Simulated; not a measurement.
Structure of Pd:

```cif
data_structure
_symmetry_space_group_name_H-M 'P 1'
_symmetry_Int_Tables_number 1
_cell_length_a 3.1375
_cell_length_b 3.1375
_cell_length_c 3.1375
_cell_angle_alpha 90.000
_cell_angle_beta 90.000
_cell_angle_gamma 90.000
_cell_volume 30.88
loop_
_atom_site_label
_atom_site_type_symbol
_atom_site_fract_x
_atom_site_fract_y
_atom_site_fract_z
_atom_site_occupancy
Pd1 Pd 0.00000 0.00000 0.00000 1
Pd2 Pd 0.50000 0.50000 0.50000 1
```

Structure used: the input geometry of an electronic-structure calculation (not necessarily at equilibrium); the starting structure was generated, so it need not be a known form of this composition.

Question: Predict radii and indices of the first 4 visible rings (3 % of the strongest or more) for λ = 0.3100 Å and a flat detector at 500 mm.

Answer:
```
ring    radius  2θ (°)  d (Å)  hkl
   1   70.4 mm    8.01   2.22  110
   2  100.3 mm   11.34  1.569  200
   3  123.7 mm   13.90  1.281  211
   4  144.0 mm   16.06  1.109  220
```

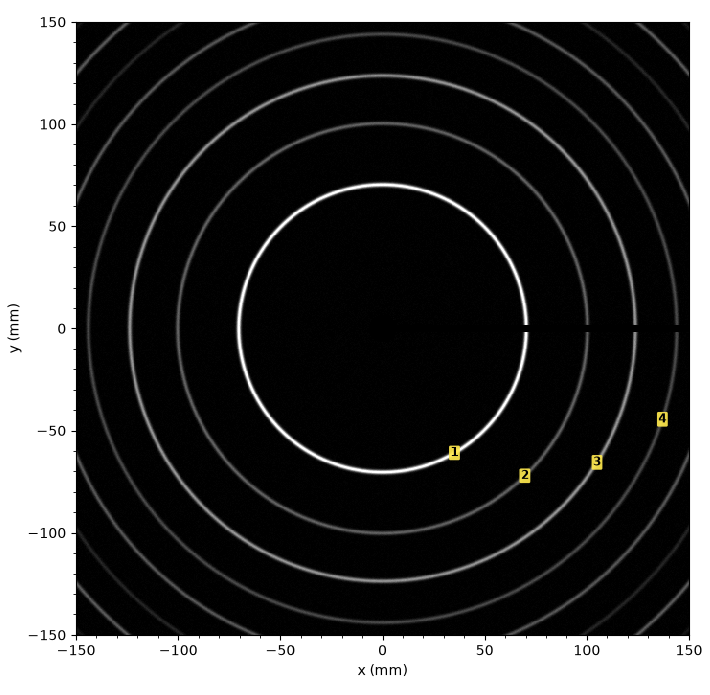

Simulated X-ray powder rings on a flat area detector normal to the beam: λ = 0.3100 Å, sample-to-detector distance 500 mm, axes in mm from the beam centre, for a fine-grained powder without texture. Kinematic intensities with B = 0.3 Å² for all atoms, without absorption; brightness goes as intensity to the power 0.6, clipped at the top, with counting noise. Reflections closer than the ring width show as one ring. The numbers mark the rings of the table.

Timing: the PBE single point with spin-orbit coupling behind this took 24 s (wall time) on 4 threads (processor not recorded). The program was a development build.
